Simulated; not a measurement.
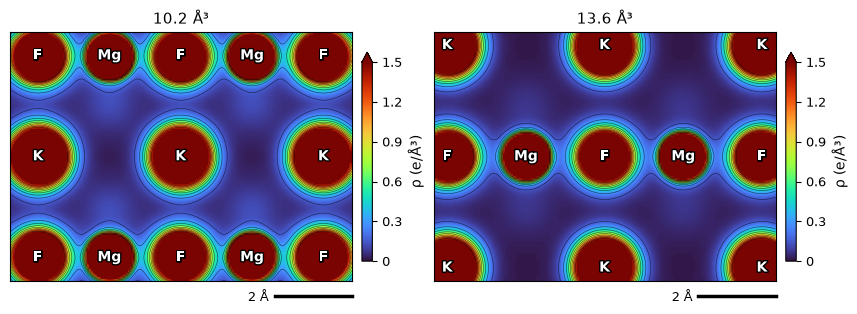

KMgF$_{3}$. The valence pseudo-density of cells scaled evenly to different volumes (given per atom above each panel), on the (110) plane of each (indices in the axes of the cell below), at one length scale and on one colour scale.

A generated structure, not necessarily the stable one.

The calculation used DFT r2SCAN, scalar-relativistic, plane waves, PAW.

The largest cell:

```cif
data_structure
_symmetry_space_group_name_H-M 'P 1'
_symmetry_Int_Tables_number 1
_cell_length_a 4.0846
_cell_length_b 4.0846
_cell_length_c 4.0846
_cell_angle_alpha 90.000
_cell_angle_beta 90.000
_cell_angle_gamma 90.000
_cell_volume 68.15
loop_
_atom_site_label
_atom_site_type_symbol
_atom_site_fract_x
_atom_site_fract_y
_atom_site_fract_z
_atom_site_occupancy
K1 K 0.50000 0.50000 0.50000 1
Mg1 Mg 0.00000 0.00000 0.00000 1
F1 F 0.50000 0.00000 0.00000 1
F2 F 0.00000 0.50000 0.00000 1
F3 F 0.00000 0.00000 0.50000 1
```

| volume (Å³/atom) | Mg–F contact in the plane (Å) | ρ at its midpoint (e/Å³) | pressure (GPa) | gap on the mesh (eV) | 
| --- | --- | --- | --- | --- |
| 10.16 | 1.852 | 0.493 | 27.6 | 10.27 | 
| 12.09 | 1.962 | ? | ? | ? | 
| 13.63 | 2.042 | 0.306 | −5.1 | 7.72 | 

### What values belong in the row with question marks?

Over the known rows ln ρ falls by 2.51 per Å of Mg–F distance (the line through the two), which gives 0.374 e/Å³ at 1.962 Å; the calculation gives 0.368 e/Å³. For the pressure, a straight line in volume between the neighbouring rows gives 9.4 GPa; the calculation gives 3.7, lower because pressure rises ever faster on compression. For the gap on the mesh, a straight line in volume between the neighbouring rows gives 8.85 eV; the calculation gives 8.65.

Timing: 3 timed runs behind this (r2SCAN single point; inputs of 5 atoms) needed 3.1 to 3.7 s of wall time each, on 2 threads of Arm Neoverse V1. Launch command: `dft run input.yaml --threads 2 --pin off --max-ram 6144MiB --backend cpu --events-out ev --progress --plain --runs-dir out`. The hosts were shared, and the program was a development build.
